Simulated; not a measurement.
## Run report: BN, geometry relaxation

The run: geometry relaxation of BN (4 atoms in the cell). Method and program: DFT PBE+D3(BJ), scalar-relativistic, plane waves, PAW, no spin polarisation.

The structure was made by a generator, so it may or may not be a known phase.

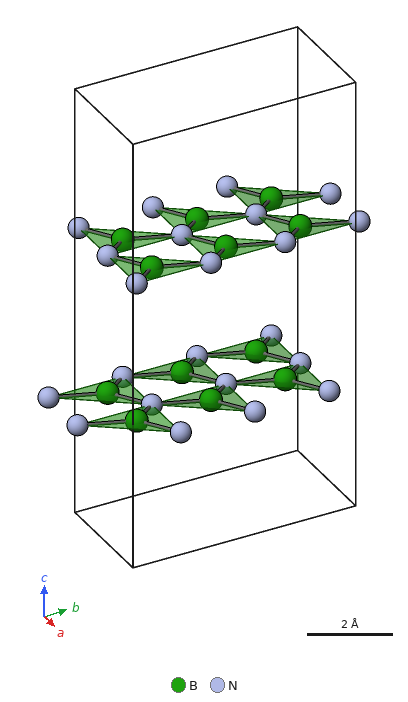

*The structure as given in the input (polyhedral view of the 2 × 3 repeat of the cell, with the vacuum cut short, seen slightly off an axis; polyhedra are completed across the faces of the cell). An atom can appear more than once, as a periodic image.*

Results in brief:

| quantity | value |
| --- | --- |
| outcome | converged |
| electrons treated | 16 |
| free energy | −1085.2562 eV |
| Fermi energy | −5.865 eV |
| gap on the k-point mesh | 4.51 eV |
| final volume | 167.90 Å³ |
| largest force (length of the vector) at the end | under 0.001 eV/Å |
| hardware | 1 thread of Intel Xeon @ 2.50GHz (Skylake/Cascade Lake), 189 GiB of memory available, shared host |
| wall time | 2.4 min |
| peak memory | 0.51 GiB |

Input file:
```yaml
crystal:
  lattice:
    - [2.5077748725, -0.0042205746, 0.0]
    - [-1.2502410931, 2.1738949154, 0.0]
    - [0.0, 0.0, 30.82819936]
  atoms:
    - { symbol: B, position: [0.9168578436, 1.0833032869, 0.2375522807] }
    - { symbol: B, position: [0.5831421564, 0.4166967131, 0.3463287235] }
    - { symbol: "N", position: [0.5835235456, 0.4166351032, 0.2375025583] }
    - { symbol: "N", position: [0.9164764544, 0.0833648968, 0.3463784459] }
  periodic: [true, true, false]
basis:
  ecutwfc: 420
kpoints:
  mp_grid: { grid: [12, 12, 1] }
hamiltonian:
  xc: pbe
  dispersion: d3bj
scf:
  occupations: { method: fixed }
output:
  forces: true
  stress: true
  eigenvalues: true
  write_density: true
  write_potential: true
  elf: true
  volumetric_format: npy
relax:
  adjacent_minimum: "off"
  f_tol: 0.001
  max_steps: 60
  cell: { stress_2d_tol: 0.005 }
```

Command:
```bash
dft run input.yaml --threads 1 --pin off --max-ram 2560MiB --backend cpu --events-out ev --progress --plain --runs-dir out
```

Log:
```
Engine: dft, x86_64-unknown-linux-gnu
Pseudopotentials: kind: paw
Pseudopotential: B, paw, valence charge 3, recommended cutoff 420 eV (normal), B.paw
Pseudopotential: N, paw, valence charge 5, recommended cutoff 420 eV (normal), N.paw
Functional definition: PBE
  parameter kappa = 0.804
  parameter beta = 0.06672455060314922
  exchange = pbe_x(kappa = kappa, mu = beta*pi^2/3)
  correlation = pbe_c(beta = beta)
Crystal: 4 atoms, lattice volume = 167.902 Å³
Basis set: ecut = 420 eV, 3265 PW (Γ), exchange–correlation on 36×36×432 points (8 copies of the dense FFT grid, shifted against one another)
Bands: 12, of which v1, the nominal top of the filled ones, is band 8 counted from 1 (7 counted from 0)
Symmetry: 2 space group operations
Space group: P-1 (ITA 2), of the structure as read, at distance tolerance 5.5e-5 Å
k-points: 74 of 144
Non-local potential: B, projectors of the file, l = 0: 2, l = 1: 2, l = 2: 1
Non-local potential: N, projectors of the file, l = 0: 2, l = 1: 2, l = 2: 1
PAW form: soft (Blöchl's): semilocal exchange-correlation on the pseudo side does not see the compensation charge
PAW one-centre angular grid: B, 110 points (default); XC on 64 Gauss nodes
PAW one-centre angular grid: N, 110 points (default); XC on 64 Gauss nodes
Initial density: superposition of atomic densities (neutral atoms: chi_scale 0, normalization atom), corrected by the library's trained network
Initial wavefunctions: pseudopotential atomic-orbital guess
Functional: x = pbe(κ = 0.804, μ = 0.2195149727645171), c = pbe(β = 0.06672455060314922)
SCF iter   1: F=—  HF=-1085.254282 eV  |F-HF|=—  |Δ(HF+E_count)|=         —  Δρ=1.33e-3  dr2=2.41e-3  ethr=1.77e-3  ⟨swp⟩=6.2  Hψ=5604  notcnv=0  defer=148
preconditioner: auto → Resta (q_TF=auto, 1.844 Å⁻¹)  ε∞=1.6  [insulator: Δε(μ)=4.493 eV  Ē_g=14.706 eV  n_scr=18 (ndim 8)  ℏωp=11.5 eV  f_vac=0.762  ε∞_Penn≈1.6  vacuum switching on, ρ_ref=1.6e-2 e/Å³]
SCF iter   2: F=—  HF=-1085.255710 eV  |F-HF|=—  |Δ(HF+E_count)|=   1.43e-3  Δρ=6.29e-4  dr2=2.45e-4  ethr=1.50e-5  ⟨swp⟩=4.0  Hψ=2954  notcnv=0  defer=148
SCF iter   3: F=—  HF=-1085.256065 eV  |F-HF|=—  |Δ(HF+E_count)|=   3.54e-4  Δρ=2.64e-4  dr2=4.23e-5  ethr=1.53e-6  ⟨swp⟩=3.1  Hψ=1643  notcnv=0  defer=148
SCF iter   4: F=—  HF=-1085.256183 eV  |F-HF|=—  |Δ(HF+E_count)|=   1.19e-4  Δρ=4.09e-5  dr2=2.21e-6  ethr=2.64e-7  ⟨swp⟩=3.1  Hψ=1914  notcnv=0  defer=148
SCF iter   5: F=—  HF=-1085.256183 eV  |F-HF|=—  |Δ(HF+E_count)|=   3.16e-7  Δρ=1.19e-5  dr2=1.17e-7  ethr=1.38e-8  ⟨swp⟩=2.6  Hψ=1702  notcnv=0  defer=148
SCF iter   6: F=-1085.256183 eV  HF=-1085.256183 eV  |F-HF|=4.54e-8  |Δ(HF+E_count)|=   2.63e-7  Δρ=2.52e-6  dr2=9.04e-9  ethr=6.25e-10  ⟨swp⟩=23.5  Hψ=11853  notcnv=0
SCF 1 converged in 6 iterations: F = -1085.256183 eV  dr2 = 9.04e-9
  greatest PAW one-centre occupation: 0.797 electrons in one spin orbital (limit 2), on the N atom at site 3 (counted from 0), in its partial waves of l = 0
relax step   1: F+E_penalty+E_count = -1085.25618343 eV  Δ(F+E_penalty+E_count) = +0.000e0 eV  max|allowed force component| = 8.011e-5 eV/Å  Δτ_max = 0.0000 Å  P = -0.006 N/m  Ω = 167.902 Å³  fix = [c, alpha, beta]  reactions: c +0.000 N/m; alpha +0.000, beta +0.000 N/m/rad  (6 SCF iters, dr2 threshold 1.00e-7 eV, accepted)
Crystal: 4 atoms, lattice volume = 167.900 Å³
Initial density: handed on by an earlier stage of this run
Initial wavefunctions: those handed on with the density
iter 1 solved again at ethr=6.42e-8 eV; its pass at ethr=3.10e-3 eV (dr2=1.03e-5 eV) is discarded
SCF iter   1: F=—  HF=-1085.256161 eV  |F-HF|=—  |Δ(HF+E_count)|=         —  Δρ=8.00e-5  dr2=1.13e-5  ethr=6.42e-8  ⟨swp⟩=1.3  Hψ=4275  notcnv=0
preconditioner: auto → Resta (q_TF=auto, 1.844 Å⁻¹)  ε∞=1.6  [insulator: Δε(μ)=4.509 eV  Ē_g=14.783 eV  n_scr=18 (ndim 8)  ℏωp=11.5 eV  f_vac=0.763  ε∞_Penn≈1.6  vacuum switching on, ρ_ref=1.6e-2 e/Å³]
SCF iter   2: F=—  HF=-1085.256160 eV  |F-HF|=—  |Δ(HF+E_count)|=   1.09e-6  Δρ=2.99e-5  dr2=9.16e-7  ethr=6.42e-8  ⟨swp⟩=2.9  Hψ=1488  notcnv=0  defer=32
SCF iter   3: F=—  HF=-1085.256184 eV  |F-HF|=—  |Δ(HF+E_count)|=   2.46e-5  Δρ=1.47e-5  dr2=1.76e-7  ethr=5.72e-9  ⟨swp⟩=2.5  Hψ=1428  notcnv=0  defer=37
SCF iter   4: F=—  HF=-1085.256185 eV  |F-HF|=—  |Δ(HF+E_count)|=   1.20e-8  Δρ=1.10e-6  dr2=8.91e-10  ethr=1.10e-9  ⟨swp⟩=2.4  Hψ=1345  notcnv=0  defer=54
SCF iter   5: F=—  HF=-1085.256185 eV  |F-HF|=—  |Δ(HF+E_count)|=  9.04e-10  Δρ=3.90e-7  dr2=2.03e-10  ethr=1.00e-12  ⟨swp⟩=15.0  Hψ=9347  notcnv=0
iter 6 did not close the SCF: its close was put off until two iterations running show no level that it waits for move by more than its bar (scf_convergence_deferred on its scf_iter line)
SCF iter   6: F=-1085.256185 eV  HF=-1085.256185 eV  |F-HF|=1.98e-11  |Δ(HF+E_count)|=  3.18e-11  Δρ=1.31e-7  dr2=1.98e-11  ethr=1.00e-12  ⟨swp⟩=8.4  Hψ=5182  notcnv=0
SCF iter   7: F=-1085.256185 eV  HF=-1085.256185 eV  |F-HF|=3.12e-11  |Δ(HF+E_count)|=  1.36e-12  Δρ=1.67e-8  dr2=3.61e-13  ethr=1.00e-12  ⟨swp⟩=6.6  Hψ=5184  notcnv=0
SCF 2 converged in 7 iterations: F = -1085.256185 eV  dr2 = 3.61e-13
relax step   2: F+E_penalty+E_count = -1085.25618451 eV  Δ(F+E_penalty+E_count) = -1.074e-6 eV  max|allowed force component| = 2.382e-4 eV/Å  Δτ_max = 0.0006 Å  P = -0.002 N/m  Ω = 167.900 Å³  energy of the carried Pulay correction = +1.203e-6 eV  fix = [c, alpha, beta]  (7 SCF iters, dr2 threshold 6.87e-11 eV, rejected (line search))
Crystal: 4 atoms, lattice volume = 167.899 Å³
iter 1 solved again at ethr=3.14e-8 eV; its pass at ethr=3.10e-3 eV (dr2=5.03e-6 eV) is discarded
SCF iter   1: F=—  HF=-1085.256161 eV  |F-HF|=—  |Δ(HF+E_count)|=         —  Δρ=5.43e-5  dr2=5.57e-6  ethr=3.14e-8  ⟨swp⟩=1.3  Hψ=4269  notcnv=0
preconditioner: auto → Resta (q_TF=auto, 1.844 Å⁻¹)  ε∞=1.6  [insulator: Δε(μ)=4.509 eV  Ē_g=14.781 eV  n_scr=18 (ndim 8)  ℏωp=11.5 eV  f_vac=0.763  ε∞_Penn≈1.6  vacuum switching on, ρ_ref=1.6e-2 e/Å³]
SCF iter   2: F=—  HF=-1085.256162 eV  |F-HF|=—  |Δ(HF+E_count)|=   6.04e-7  Δρ=1.93e-5  dr2=4.26e-7  ethr=3.14e-8  ⟨swp⟩=2.9  Hψ=1474  notcnv=0
SCF iter   3: F=—  HF=-1085.256185 eV  |F-HF|=—  |Δ(HF+E_count)|=   2.35e-5  Δρ=9.77e-6  dr2=8.47e-8  ethr=2.66e-9  ⟨swp⟩=2.6  Hψ=1351  notcnv=0  defer=7
SCF iter   4: F=—  HF=-1085.256185 eV  |F-HF|=—  |Δ(HF+E_count)|=   5.49e-9  Δρ=8.03e-7  dr2=4.63e-10  ethr=5.30e-10  ⟨swp⟩=2.3  Hψ=1315  notcnv=0  defer=7
SCF iter   5: F=—  HF=-1085.256185 eV  |F-HF|=—  |Δ(HF+E_count)|=  5.57e-10  Δρ=3.54e-7  dr2=1.69e-10  ethr=2.89e-12  ⟨swp⟩=3.3  Hψ=1944  notcnv=0  defer=7
SCF iter   6: F=—  HF=-1085.256185 eV  |F-HF|=—  |Δ(HF+E_count)|=  5.12e-11  Δρ=8.66e-8  dr2=8.10e-12  ethr=1.05e-12  ⟨swp⟩=2.1  Hψ=1492  notcnv=0  defer=7
SCF iter   7: F=-1085.256185 eV  HF=-1085.256185 eV  |F-HF|=2.00e-11  |Δ(HF+E_count)|=  8.19e-12  Δρ=9.57e-9  dr2=1.71e-13  ethr=1.00e-12  ⟨swp⟩=8.2  Hψ=7651  notcnv=0
SCF 3 converged in 7 iterations: F = -1085.256185 eV  dr2 = 1.71e-13
relax step   3: F+E_penalty+E_count = -1085.25618518 eV  Δ(F+E_penalty+E_count) = -1.747e-6 eV  max|allowed force component| = 4.963e-5 eV/Å  Δτ_max = 0.0003 Å  P = -0.000 N/m  Ω = 167.899 Å³  energy of the carried Pulay correction = +1.725e-6 eV  fix = [c, alpha, beta]  reactions: c -0.000 N/m; alpha -0.000, beta -0.000 N/m/rad  (7 SCF iters, accepted)
Initial wavefunctions: pseudopotential atomic-orbital guess (no wavefunctions were taken with the density)
iter 1 solved again at ethr=1.82e-7 eV; its pass at ethr=3.10e-3 eV (dr2=2.91e-5 eV) is discarded
SCF iter   1: F=—  HF=-1085.256170 eV  |F-HF|=—  |Δ(HF+E_count)|=         —  Δρ=4.66e-7  dr2=1.02e-10  ethr=1.82e-7  ⟨swp⟩=5.1  Hψ=9558  notcnv=0  defer=148
eigensolver tolerance schedule: the retry pair's looser diagonalisation over-reported the residual by 286110.12 of it (diagonalisation noise at an unbounded share of the residual, at the tolerance the schedule requests for it); recorded, not acted on — ethr = c·dr2/N_el stays at c = 1.0e-1
preconditioner: auto → Resta (q_TF=auto, 1.844 Å⁻¹)  ε∞=1.6  [insulator: Δε(μ)=4.509 eV  Ē_g=14.789 eV  n_scr=18 (ndim 8)  ℏωp=11.5 eV  f_vac=0.763  ε∞_Penn≈1.6  vacuum switching on, ρ_ref=1.6e-2 e/Å³]
SCF iter   2: F=—  HF=-1085.256185 eV  |F-HF|=—  |Δ(HF+E_count)|=   1.53e-5  Δρ=2.43e-7  dr2=3.76e-11  ethr=6.36e-13 (applied; sched 1.00e-12)  ⟨swp⟩=6.4  Hψ=3555  notcnv=0  defer=148
SCF iter   3: F=—  HF=-1085.256185 eV  |F-HF|=—  |Δ(HF+E_count)|=  5.78e-11  Δρ=1.54e-7  dr2=1.14e-11  ethr=2.35e-13 (applied; sched 1.00e-12)  ⟨swp⟩=2.9  Hψ=1409  notcnv=0  defer=148
SCF iter   4: F=—  HF=-1085.256185 eV  |F-HF|=—  |Δ(HF+E_count)|=  3.41e-11  Δρ=1.11e-7  dr2=5.66e-12  ethr=7.11e-14 (applied; sched 1.00e-12)  ⟨swp⟩=1.9  Hψ=1015  notcnv=0  defer=148
SCF iter   5: F=—  HF=-1085.256185 eV  |F-HF|=—  |Δ(HF+E_count)|=  1.43e-11  Δρ=5.09e-8  dr2=1.10e-12  ethr=3.54e-14 (applied; sched 1.00e-12)  ⟨swp⟩=3.0  Hψ=1589  notcnv=0  defer=148
SCF iter   6: F=—  HF=-1085.256185 eV  |F-HF|=—  |Δ(HF+E_count)|=  5.68e-12  Δρ=4.04e-8  dr2=7.47e-13  ethr=6.88e-15 (applied; sched 1.00e-12)  ⟨swp⟩=1.8  Hψ=1089  notcnv=0  defer=148
SCF iter   7: F=—  HF=-1085.256185 eV  |F-HF|=—  |Δ(HF+E_count)|=  9.09e-12  Δρ=2.74e-8  dr2=3.48e-13  ethr=4.67e-15 (applied; sched 1.00e-12)  ⟨swp⟩=2.5  Hψ=1284  notcnv=0  defer=148
SCF iter   8: F=-1085.256185 eV  HF=-1085.256185 eV  |F-HF|=7.50e-12  |Δ(HF+E_count)|=  3.64e-12  Δρ=1.77e-8  dr2=1.40e-13  ethr=1.00e-12  ⟨swp⟩=15.4  Hψ=7656  notcnv=0
SCF 4 converged in 8 iterations: F = -1085.256185 eV  dr2 = 1.40e-13
relax step   4: F+E_penalty+E_count = -1085.25618518 eV  Δ(F+E_penalty+E_count) = -2.501e-12 eV  max|allowed force component| = 4.915e-5 eV/Å  Δτ_max = 0.0000 Å  P = -0.000 N/m  Ω = 167.899 Å³  fix = [c, alpha, beta]  reactions: c -0.000 N/m; alpha -0.000, beta -0.000 N/m/rad  stress off target by 6.15e-4 N/m on what of the cell is left free  SCF on the basis re-selected at this cell (its energy is not comparable with the rows above)  (8 SCF iters)
```

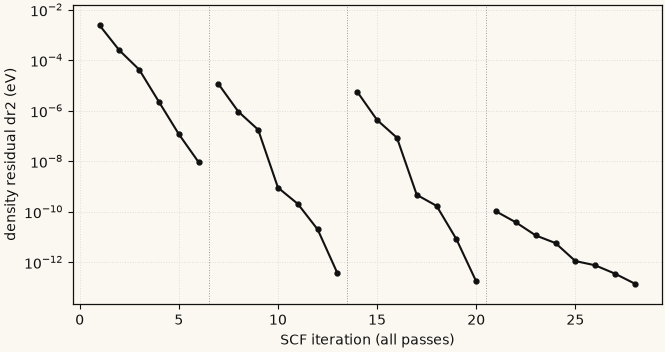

*Convergence of the self-consistent field: density residual dr2 against the SCF iteration. The dotted lines part the SCF passes of the relaxation: geometry steps, rejected trials and re-solves on a re-selected basis.*

The passes take 6, 7, 7 and 8 iterations.

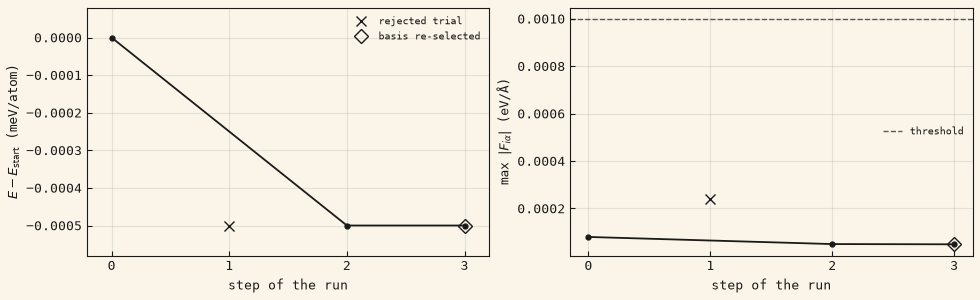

*Progress of the relaxation, step by step (the first geometry is step 0 here and step 1 in the log).*

No atom moves by more than 0.005 Å. The lattice vectors keep their values. The energy falls by next to nothing (0.0 meV per atom) in 2 geometry steps. The line search rejected the trial step at point 1 (counted from 0) and went back. A last SCF at the same geometry on a re-selected plane-wave basis shifts the energy by next to nothing (0.0 meV per atom).

```
basis re-selected at this cell: Δ(F+E_penalty+E_count) = -2.501e-12 eV, ΔP = -0.000 N/m vs the last step (what re-selecting the basis moved, of the pressure what is left beyond the Pulay correction that the steps carried, after the strain that the cell walked since its last selection, with what the two solves' SCF thresholds leave and, on support functions, any second-order correction that the steps lacked; it is no measure of the basis error at this ecutwfc). This SCF's stress stands 6.15e-4 N/m from its target on what of the cell is left free (relax.cell.stress_2d_tol is 5.00e-3 N/m) and its largest allowed force component is 4.92e-5 eV/Å (relax.f_tol is 1.00e-3 eV/Å): within both
SCF converged after 8 iterations
Free energy (F): -1085.256185 eV
Harris-Foulkes:  -1085.256185 eV  (|F-HF|=7.50e-12)
Internal energy: -1085.256185 eV  (E = F + TS)
E sigma→0 (E₀):  -1085.256185 eV
Fermi energy:    -5.865496 eV
--- Per-component energies (eV) ---
  E_band       = -207.419686
  E_kinetic    = 366.228867
  E_local      = -24987.080585  (includes V_loc(G=0)·N_el)
  E_nonlocal   = 115.541105
  E_hartree    = 12286.019624
  E_xc         = -184.221326
  E_vxc        = -228.522991  (∫ρ·V_xc dr)
  E_paw        = -413.582708  (= ΣΔE_a)
  E_vpaw       = -45.625546  (= ΣTr[D̂ρ^β])
  E_aug_tail   = 0.000202  (compensation charges beyond the density's cutoff)
  E_ewald      = 11732.259872
  E_disp       = -0.421236  (pairwise vdW)
  E_smearing   = -0.000000  (= −TS)
  E_closure    = 0.000000  (closes the sum)
  Σ components = -1085.256185   (vs F -1085.256185, Δ=0.00e0)
--- Forces (eV/Å), atoms counted from 1 ---
  atom   1  B     -0.00004086    -0.00001998     0.00003153
  atom   2  B      0.00004086     0.00001998    -0.00003153
  atom   3  N      0.00001843     0.00002260     0.00004915
  atom   4  N     -0.00001843    -0.00002260    -0.00004915
  max |Σ_I F_I| component: 0.00e0 eV/Å
--- 2D stress c σ (N/m, compression-positive) ---
       -0.000490       0.000204      -0.000000
        0.000205      -0.000282       0.000000
       -0.000000       0.000000      -0.000000
  P = ½ c Tr σ = -0.0004 N/m
--- Band table (eV; the first three rows and the last of 74) ---
  k-point 0: bands = ["-23.5490", "-23.4127", "-11.5569", "-10.5573", "-7.1871", "-7.1871", "-7.1708", "-7.1708", "-1.0374 (-1.0376°)", "-0.5568 (-0.5586°)", "0.3649", "0.5394"]
  k-point 1: bands = ["-23.4149", "-23.2806", "-11.3744", "-10.3837", "-7.7440", "-7.7301", "-7.4455", "-7.4270", "-0.8053 (-0.8054°)", "-0.3416 (-0.3433°)", "0.5885", "0.7588"]
  k-point 2: bands = ["-23.0196", "-22.8919", "-10.8353", "-9.8766", "-9.1480", "-9.1345", "-8.0746", "-8.0523", "-0.1458 (-0.1459°)", "0.2869 (0.2855°)", "1.2461", "1.4099"]
  k-point 73: bands = ["-20.4251", "-20.3923", "-14.7266", "-14.6965", "-9.9833", "-9.9537", "-7.0009", "-6.5145", "-1.3558", "-0.7024", "3.7914", "4.0225"]
  ° read free of the cell's end (the report's vacuum.weakly_bound_levels)
--- Relaxed structure (3 steps of the walk, 2 accepted, 1 SCFs on fresh bases) ---
  F+E_penalty+E_count = -1085.25618518 eV   max|allowed force component| = 4.915e-5 eV/Å   (the final SCF, on the basis selected at the relaxed cell)
  cell:  # Å, volume = 167.8993 Å³
    - [2.5077516668430015, -0.004216961588287086, -1.782468710570299e-121]
    - [-1.250226410849786, 2.173883733129759, 3.668119522908507e-121]
    - [-2.1845573925706692e-120, 3.9454200429222434e-120, 30.82819936]
  atoms:
    - { symbol: B, position: [0.916770069407131, 1.0833189416096705, 0.23754733896623728] }
    - { symbol: B, position: [0.5832299305928688, 0.4166810583903297, 0.3463336652337627] }
    - { symbol: N, position: [0.5834362957137391, 0.4166518116352197, 0.23749776185752533] }
    - { symbol: N, position: [0.9165637042862608, 0.08334818836478028, 0.3463832423424746] }
```

Trajectory as extended XYZ (Å, eV, eV/Å), 4 frames, from step=1 to step=4:
```
4
Lattice="2.5078 -0.0042 0.0000 -1.2502 2.1739 0.0000 0.0000 0.0000 30.8282" Properties=species:S:1:pos:R:3:forces:R:3 step=1 energy=-1085.25618
B     0.9449    2.3511    7.3233   -0.0001  -0.0001  -0.0001
B     0.9414    0.9034   10.6767    0.0001   0.0001   0.0001
N     0.9425    0.9033    7.3218    0.0000   0.0001   0.0000
N     2.1941    0.1774   10.6782    0.0000  -0.0001   0.0000
4
Lattice="2.5078 -0.0042 0.0000 -1.2502 2.1739 0.0000 0.0000 0.0000 30.8282" Properties=species:S:1:pos:R:3:forces:R:3 step=2 energy=-1085.25618 accepted=F
B     0.9447    2.3511    7.3228   -0.0001   0.0000   0.0001
B     0.9416    0.9034   10.6772    0.0001   0.0000  -0.0001
N     0.9422    0.9033    7.3212    0.0000   0.0000   0.0002
N     2.1943    0.1773   10.6788    0.0000   0.0000  -0.0002
4
Lattice="2.5078 -0.0042 0.0000 -1.2502 2.1739 0.0000 0.0000 0.0000 30.8282" Properties=species:S:1:pos:R:3:forces:R:3 step=3 energy=-1085.25618
B     0.9446    2.3511    7.3232    0.0000   0.0000   0.0000
B     0.9416    0.9034   10.6768    0.0000   0.0000   0.0000
N     0.9422    0.9033    7.3216    0.0000   0.0000   0.0001
N     2.1943    0.1773   10.6784    0.0000   0.0000  -0.0001
4
Lattice="2.5078 -0.0042 0.0000 -1.2502 2.1739 0.0000 0.0000 0.0000 30.8282" Properties=species:S:1:pos:R:3:forces:R:3 step=4 energy=-1085.25618
B     0.9446    2.3511    7.3232    0.0000   0.0000   0.0000
B     0.9416    0.9034   10.6768    0.0000   0.0000   0.0000
N     0.9422    0.9033    7.3216    0.0000   0.0000   0.0000
N     2.1943    0.1773   10.6784    0.0000   0.0000   0.0000
```

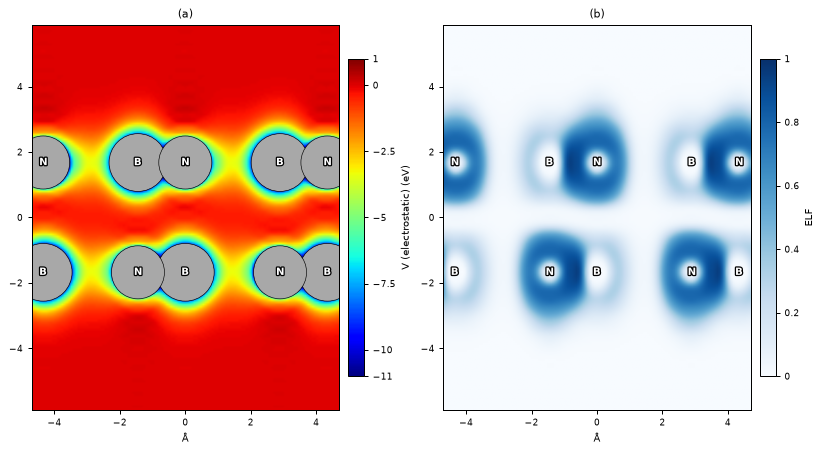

*(a) electrostatic potential (local pseudopotential plus Hartree) felt by an electron; (b) electron localisation function on the (110) plane of the calculation cell, a cut from vacuum to vacuum. Grey discs, where drawn, cover atomic cores.*

The section cuts through B and N sites. In a PAW calculation such maps are meaningful between the atoms, not at the nuclei.

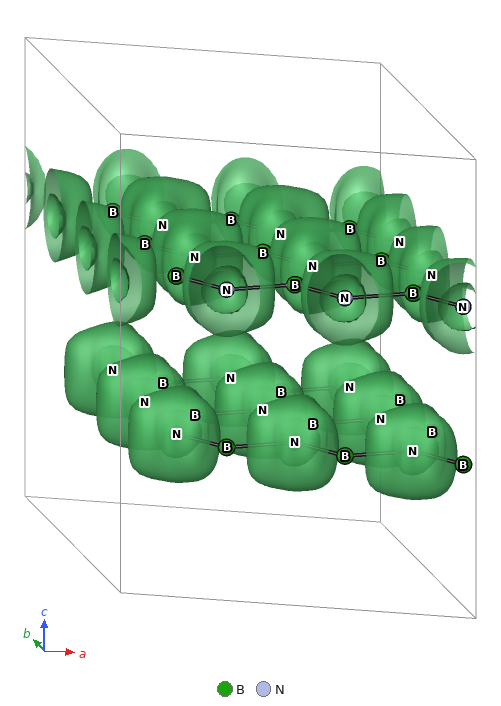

*Isosurface of the ELF at 0.7 (green), seen slightly off an axis. Only the valence region is drawn (cores and ρ < 0.01 e/Å³ removed). Sticks mark near contacts.*

Values along the shortest contacts: B–N (1.45 Å): the ELF peaks at about 0.95 between the atoms (a shared but strongly polarised pair).
